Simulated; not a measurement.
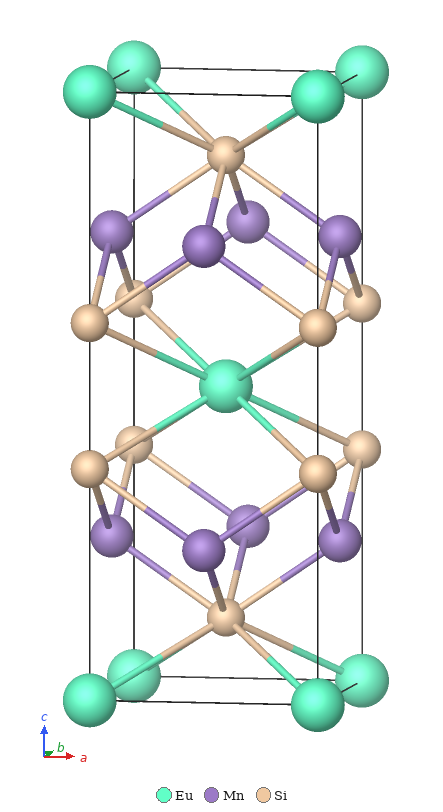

This ball-and-stick model is shown slightly off an axis. The wireframe shows the conventional unit cell. Cell: a = 4.11 Å, b = 4.11 Å, c = 10.84 Å, α = 90.00°, β = 90.00°, γ = 90.00°.

Where the cell comes from: a generated cell, made by putting these elements into a known structure type (the compound may or may not exist in this form). No relaxation was applied. The program was used for an electronic-structure calculation on it.

Describe the arrangement of the atoms.

Answer. This is EuMn2Si2. Space group: I4/mmm (No. 139). Lattice: body-centred tetragonal. Among the common structure types it is ThCr₂Si₂ type. Content of the cell: 2 Eu, 4 Mn, 4 Si (Z = 2). About every Eu there are eight Si at about 3.2 Å. Mn bonds to four Si in a tetrahedral arrangement at about 2.5 Å. Some metal-metal contacts may not be counted. The bonds build a three-dimensional framework.

All computed values are from the program, DFT, PAW plane waves, PBE. Settings: a basis cut at 420 eV, k-points about 0.27 Å⁻¹ apart, Fermi-Dirac smearing of 0.1 eV, collinear spins.

Which atoms carry magnetic moments in this run, and how do they order?

Answer. The state reached is ferrimagnetic. Sizes: Eu 6.6 μB and Mn 2.8 to 2.9 μB; net moment 6.7 μB in the run's cell of 5 atoms.

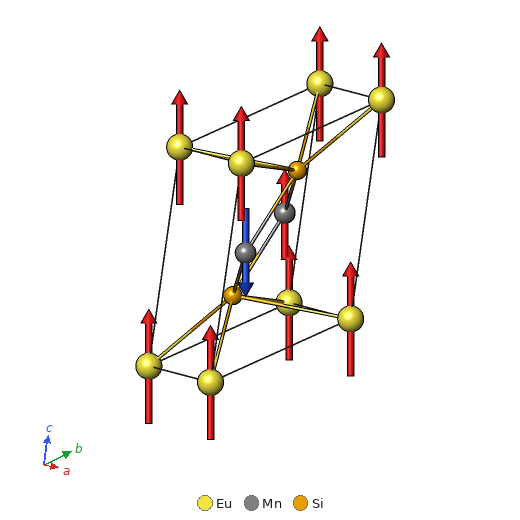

Site moments above 0.25 μB as arrows, small induced ones on non-metal atoms left out (red along the largest or up, blue against, purple across). The run's cell of 5 atoms is drawn, so axes and origin can differ from the first picture.

Classify it as metallic or gapped, with the value.

Answer. No gap: in this calculation bands cross the Fermi level.

What does a Bader analysis give?

Answer. Eu +1.31 e; Mn +0.25 e; Si -0.91 e.

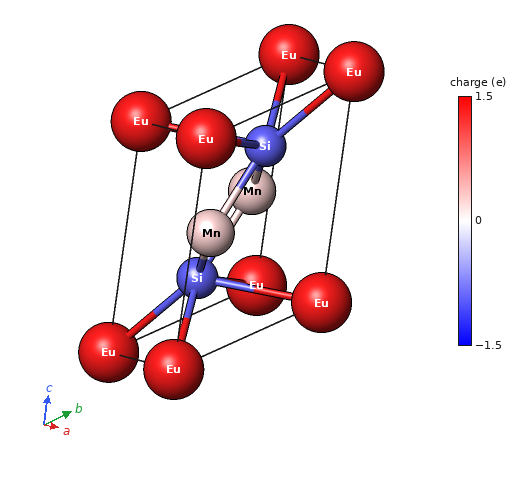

The atoms coloured by those charges. The run's cell of 5 atoms is drawn, so axes and origin can differ from the first picture.

Is this the optimised geometry for these settings?

Answer. No. The largest force is 0.14 eV/Å, on Si. The pressure is -6.0 GPa, so the cell would contract.

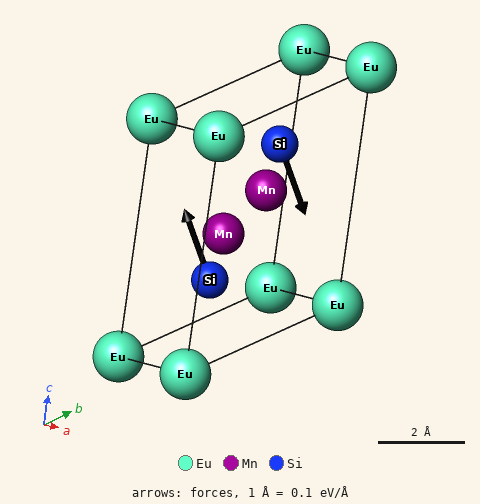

The forces as arrows. The run's cell of 5 atoms is drawn, so axes and origin can differ from the first picture.

The run behind this (5 atoms in its input) took 1.9 min of wall time on one thread (processor not recorded). The program was a development build.
